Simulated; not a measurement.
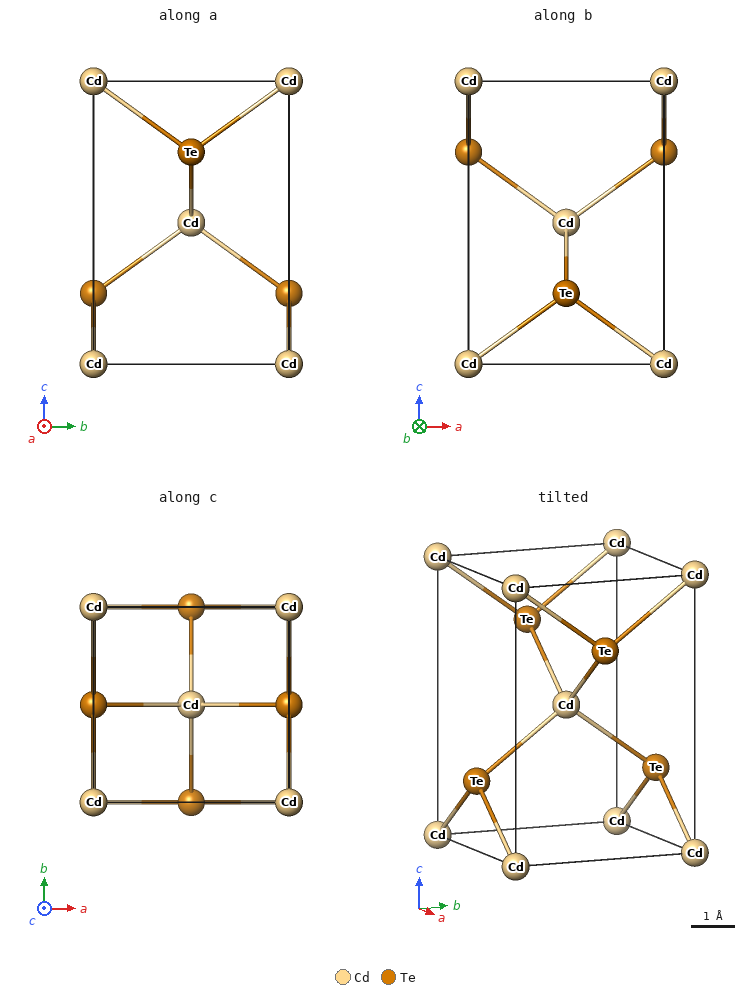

Shown here is a ball-and-stick view of the crystal, taken along the a axis, along the b axis, along the c axis and slightly off an axis. The parallelepiped is the conventional unit cell.

Lattice parameters: a = 4.639 Å, b = 4.639 Å, c = 6.711 Å, α = 90.00°, β = 90.00°, γ = 90.00°.

> Record the structure as a table of Wyckoff sites.

Space group I-4m2 (No. 119).
| atom | site | x | y | z |
| --- | --- | --- | --- | --- |
| Cd | 2a | 0.0000 | 0.0000 | 0.0000 |
| Te | 2d | 0.5000 | 0.0000 | 0.2500 |

Provenance: a structure type filled with these elements by a generator (whether the compound takes this form wasn't checked). The cell was then strained or its atoms displaced on purpose. The program was used for an electronic-structure calculation on it.

Cost: the PBE single point behind this (2 atoms in its input) took 1.4 s on 4 threads (processor not recorded). The program was a development build.
